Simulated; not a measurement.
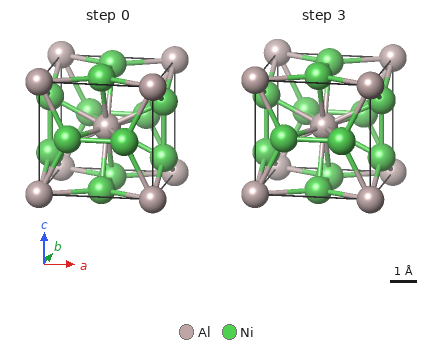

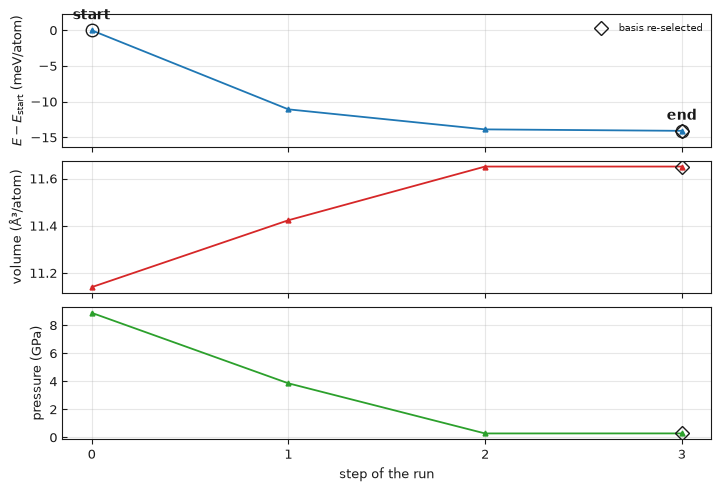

First and last geometry of a relaxation of crystalline AlNi₃ (built on the A15_223 type) (coarse preliminary run), with the history of the run. A ball-and-stick model of the cell of the calculation, seen slightly off an axis.

Case: A15 type (Pm-3n, No. 223).

These are results of an electronic-structure code, DFT PBE, scalar-relativistic, plane waves, PAW, not measurements.

Input file:
```yaml
crystal:
  lattice:
    - [4.4667862553, 0.0, 0.0]
    - [0.0, 4.4667862553, 0.0]
    - [0.0, 0.0, 4.4667862553]
  atoms:
    - { symbol: Al, position: [0.0, 0.0, 0.0] }
    - { symbol: Al, position: [0.5, 0.5, 0.5] }
    - { symbol: Ni, position: [0.0, 0.5, 0.25], spin: 0.17 }
    - { symbol: Ni, position: [0.0, 0.5, 0.75], spin: 0.17 }
    - { symbol: Ni, position: [0.25, 0.0, 0.5], spin: 0.17 }
    - { symbol: Ni, position: [0.75, 0.0, 0.5], spin: 0.17 }
    - { symbol: Ni, position: [0.5, 0.75, 0.0], spin: 0.17 }
    - { symbol: Ni, position: [0.5, 0.25, 0.0], spin: 0.17 }
basis:
  ecutwfc: 420
kpoints:
  mp_grid: { grid: [4, 4, 4] }
hamiltonian:
  xc: pbe
scf:
  occupations: { method: gaussian, width: 0.1 }
  lower_state_search: "off"
output:
  forces: true
  stress: true
  eigenvalues: true
  populations: true
magnetization:
  spin_polarized: true
relax:
  adjacent_minimum: "off"
  f_tol: 0.04
  max_steps: 70
  cell: { stress_tol: 0.4 }
```

Run as
```bash
dft run input.yaml --threads 1 --pin off --max-ram 2560MiB --backend cpu --events-out ev --progress --plain --runs-dir out
```

Question: What do the curves and the structures tell?

Answer: It converged. After 2 accepted moves (3 points after the start) the energy has fallen by 14.1 meV per atom. All forces vanish by symmetry, so only the cell relaxes. Pressure: 8.89 GPa at the start and 0.29 GPa at the end. The SCF was repeated once at an unchanged geometry on a basis and grid sized afresh for the cell, which shifted the energy by 0.2 meV per atom at most. The atoms keep their places relative to the cell (all moves are under 0.005 Å). Cell: a = b = c 4.467 → 4.534 Å (+1.5 %). Volume +4.6 %. Among the contacts that change: Al1–Ni3 2.497 → 2.535 Å, Ni3–Ni4 2.233 → 2.267 Å. The space group stays Pm-3n (No. 223). The run took of the order of 90 core-seconds on a shared host.
